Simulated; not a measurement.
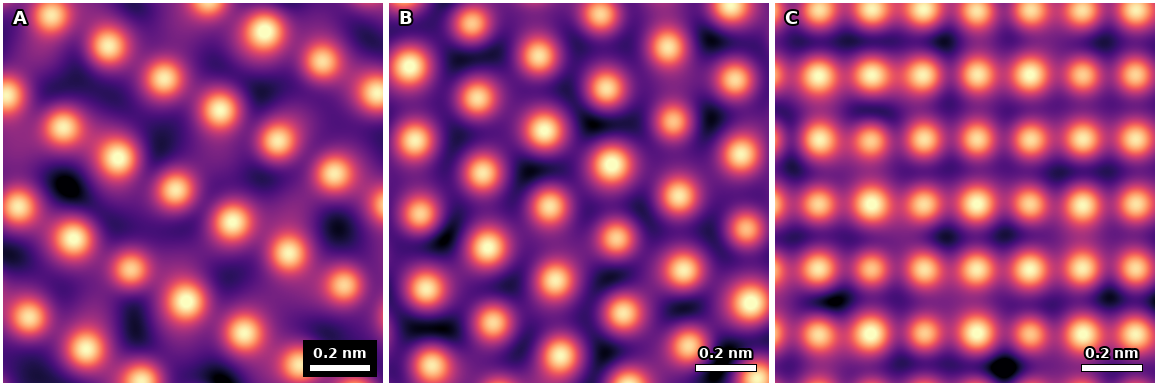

Three views of Te (Pm-3m, No. 221) along different zone axes. Simulated as the projected potential of neutral atoms (B = 0.8 Å²) blurred by a 0.83 Å probe, the thin-sample limit of integrated differential phase contrast. The display is stretched by a gamma of 0.65; percentages refer to the linear signal. The speckle of an amorphous layer was added. Structure: the geometry relaxed with DFT, LDA (PW92), plane waves (420 eV) with PAW, scalar-relativistic; the starting structure was generated, so it need not be a known form of this composition.

```
CELL_PARAMETERS angstrom
3.13260 0.00000 0.00000
0.00000 3.13260 0.00000
0.00000 0.00000 3.13260
ATOMIC_POSITIONS crystal
Te 0.00000 0.00000 0.00000
```

Match the panels to the zone axes [110], [111] and [211].

Answer. A is [110]: projected cell 2.22 × 3.13 Å, 90°, plane group p2mm. B is [111]: projected cell 2.56 × 2.56 Å, 120°, plane group p6mm. C is [211]: projected cell 1.81 × 2.22 Å, 90°, plane group p2mm.

The run behind this needed 3.4 s of wall time on 2 threads (processor not recorded). The program was a development build.
